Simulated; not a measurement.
System: ZrO₂.

Computed with an electronic-structure code: relaxed lattice of one prototype by several density functionals, zero stress, symmetry kept, spin-unpolarised plane waves.

```csv
setting,value
prototype,cubic fluorite host
atoms in cell,3
periodic directions,3
```

Describe the result: the volume per atom by functional. The cases: r2SCAN; PBE; PBEsol.

PBEsol gives 10.822 Å³, r2SCAN 10.986 Å³ and PBE 11.157 Å³. The lattice constant a, in Å, is 5.089 for r2SCAN, 5.116 for PBE and 5.064 for PBEsol.

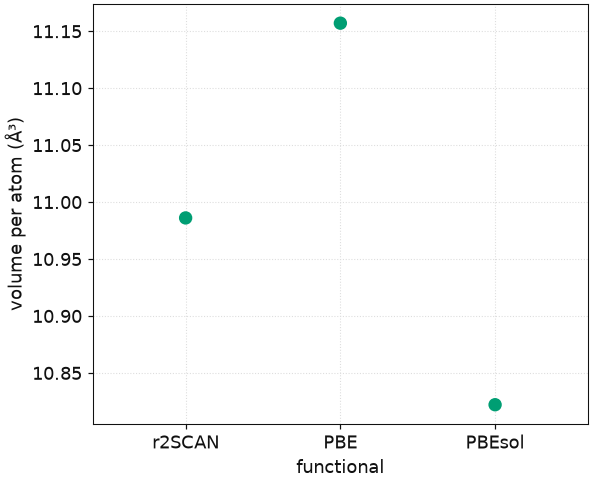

Run times: 3 timed runs behind this (inputs of 3 atoms) needed 3.1 to 3.9 s of wall time each, on 2 threads of AMD EPYC 7R13 (Zen 3). The machines were shared, so the times are rough. The program was a development build.
